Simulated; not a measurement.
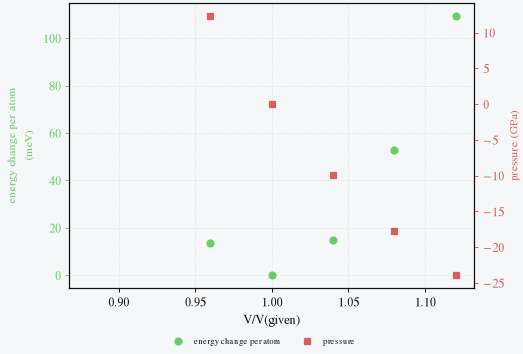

The figure shows the energy change per atom and pressure against V/V(given) for Fe, space group P6/mmm (No. 191).

The given structure:
```xyz
3
Lattice="3.8589 0.0000 0.0000 -1.9294 3.3419 0.0000 0.0000 0.0000 2.4251" Properties=species:S:1:pos:R:3 pbc="T T T"
Fe    3.8589    0.0000    0.0000
Fe    0.0000    2.2279    1.2126
Fe    1.9294    1.1140    1.2126
```

Calculation: plane-wave DFT, scalar-relativistic PAW made under PBE with cores redone for the functional, no dispersion; the given relaxed cell is scaled uniformly, energy at zero smearing counts from the unscaled cell, pressure at the given Fermi-Dirac smearing is positive in compression. Level: PBE, no spin polarisation.

- wave cutoff: 420 eV
- smearing width: 0.1 eV
- k mesh: 12×12×17

V(given) is 10.42 Å³/atom.

The points at V/V(given) 0.88 and 0.92 are left out of the plot. What values does the calculation give there?

```json
{"V/V(given)": "0.88", "energy change per atom (meV)": "158", "pressure (GPa)": "46.97"}
{"V/V(given)": "0.92", "energy change per atom (meV)": "63", "pressure (GPa)": "27.68"}
```

Limits of the calculation: held non-magnetic: a magnetic state may lie lower.

Run times: 7 timed runs behind this (PBE equation of state; inputs of 3 atoms) took 13 to 16 s of wall time each (median 15 s), on one thread (processor not recorded). The program was a development build.
